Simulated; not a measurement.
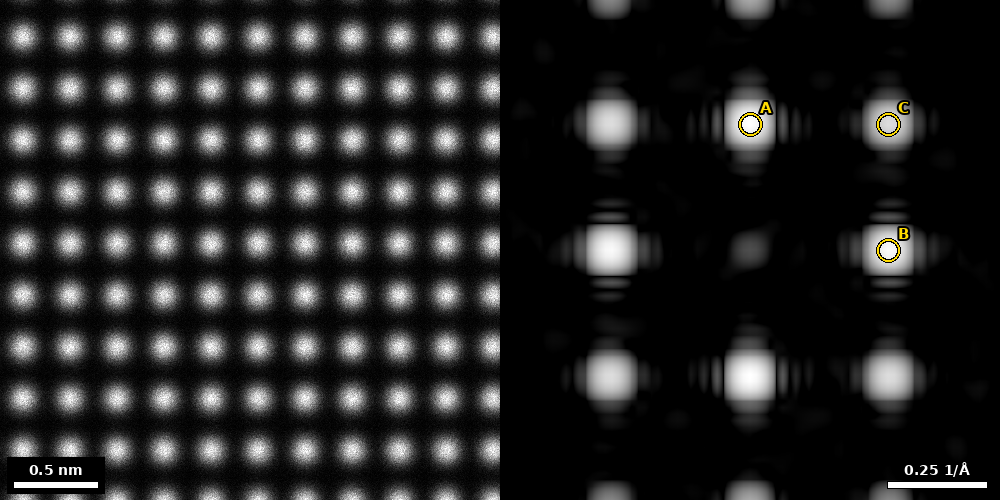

Z-contrast image of a crystal. Simulated incoherent Z contrast: every atom adds Z^1.8 spread by a probe of 1.30 Å full width; channelling and multiple scattering are left out. Shot noise was added.

The right panel is the modulus of the image's Fourier transform on a logarithmic scale.

**Which lattice spacings do the marked spots stand for, and what angle do A and B enclose?**

A: 3.1 Å, B: 2.8 Å, C: 2.1 Å; A and B enclose about 90°.

The crystal is In (P6/mmm, No. 191) along [100]; the spots are (0 0 -1), (0 -1 0) and (0 -1 -1). Model: the end point of a relaxation with the program, DFT PBE, scalar-relativistic, plane waves, PAW; the starting structure was generated, so it need not be a known form of this composition.

The PBE cell relaxation behind this took 29 s on one thread (processor not recorded). The program was a development build.
